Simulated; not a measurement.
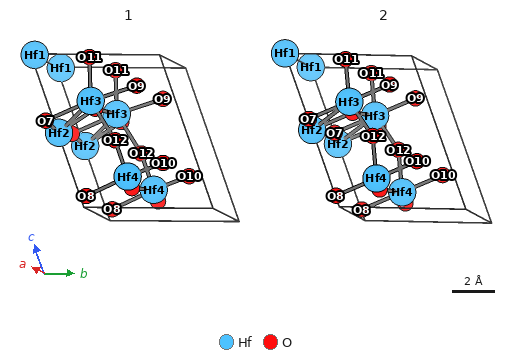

Two geometries of a crystal of HfO2 (a generated structure, set up in P1) (coarse preliminary run), drawn at one scale. One is the start of a relaxation, the other its converged end. Style: ball-and-stick. Shown: the cell of the calculation, repeated 2 × 1 × 1 with one cell outlined, from a free direction.

These are results of an electronic-structure code, DFT PBE, scalar-relativistic, plane waves, PAW, not measurements. Settings: plane-wave cutoff 420 eV; k-point mesh 4 × 4 × 2; occupations gaussian; smearing width 0.1 eV; no spin polarisation; cell and atoms relaxed; force threshold 0.025 eV/Å; at most 60 steps.

Which one is relaxed?

Structure 2 is the relaxed one. The atom that moves furthest relative to the cell is an O atom (0.40 Å along [1 2 0]). By element the largest moves are O 0.40 Å, Hf 0.36 Å. Cell: a 3.962 → 4.019 Å (+1.4 %), b 6.154 → 6.035 Å (−1.9 %), c 8.029 → 8.037 Å (+0.1 %), α 108.5° → 109.4°, β 90.2° → 90.0°, γ 109.8° → 109.5°. Volume −0.8 %. Among the contacts that change: Hf–Hf 3.789 → 3.335 Å, Hf–O 2.556 → 2.147 Å, Hf–O 1.689 → 2.074 Å, Hf–O 2.515 → 2.147 Å. Bond angles that change, for instance: Hf–O–Hf 88.7° → 104.4°, O–Hf–O 167.2° → 179.9°, O–Hf–O 63.0° → 75.6°. The space group (tolerance 0.01 Å) goes from P1 (No. 1) to I4_1/amd (No. 141). After 5 accepted moves (7 points after the start) the energy has fallen by 619 meV per atom. Largest force component: 11 eV/Å at the start, 0.0012 eV/Å at the end. Pressure: 12.37 GPa at the start and 0.00 GPa at the end. At 2 points the geometry stayed and the basis and grid were re-selected for the new cell (energy shift of 0.1 meV per atom at most each time). Cost: 82 s on 4 threads of Arm Neoverse V1, with other jobs on the host, peak memory 0.77 GiB.
